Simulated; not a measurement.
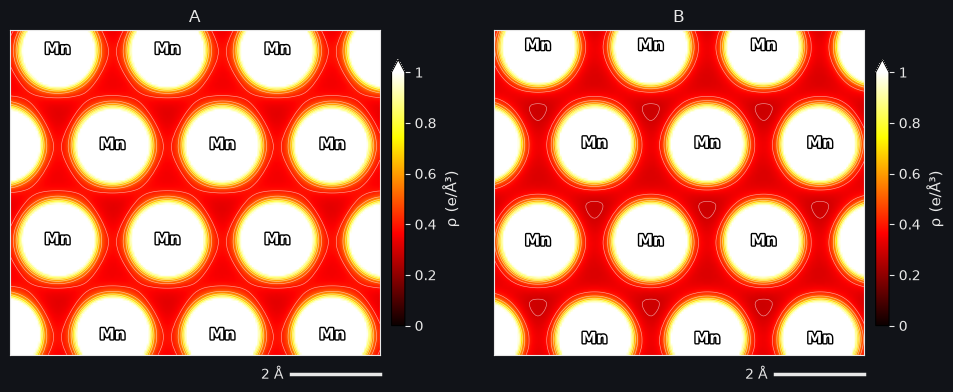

Mn. The valence charge density (pseudo) of two cells that differ in size, on the (001) plane of each (indices in the axes of the calculation cell), at one length scale and on one colour scale; one has 10.5 and the other 11.4 Å³ an atom.

All numbers below come from DFT, RPBE, plane waves (420 eV) with PAW, scalar-relativistic.

In a PAW calculation such maps are meaningful between the atoms, not at the nuclei.

The larger cell:

```
Mn
1.0
     2.53036    0.00000    0.00000
    -1.26518    2.19136    0.00000
     0.00000    0.00000    4.09787
Mn
2
Direct
  0.33333 0.66667 0.25000
  0.66667 0.33333 0.75000
```

The smaller cell: a = 2.464 Å, b = 2.464 Å, c = 3.990 Å, α = 90.00°, β = 90.00°, γ = 120.00°.

Question: Which panel shows the smaller cell, and what does the compression change?

Answer: Panel A is the smaller cell, by 8 % in volume. From the larger cell to the smaller, one Mn–Mn contact goes from 2.53 to 2.46 Å, and the density at its midpoint from 0.35 to 0.39 e/Å³; the pressure goes from −4.5 to 13 GPa; the largest moment (Mn) goes from 1.0 to 0.4 μB.

Timing: of two timed runs behind this (RPBE equation of state; inputs of 2 atoms), the shorter took 19 s of wall time and the longer 21 s, on 2 threads of Arm Neoverse V2. The hosts were shared, and the program was a development build.
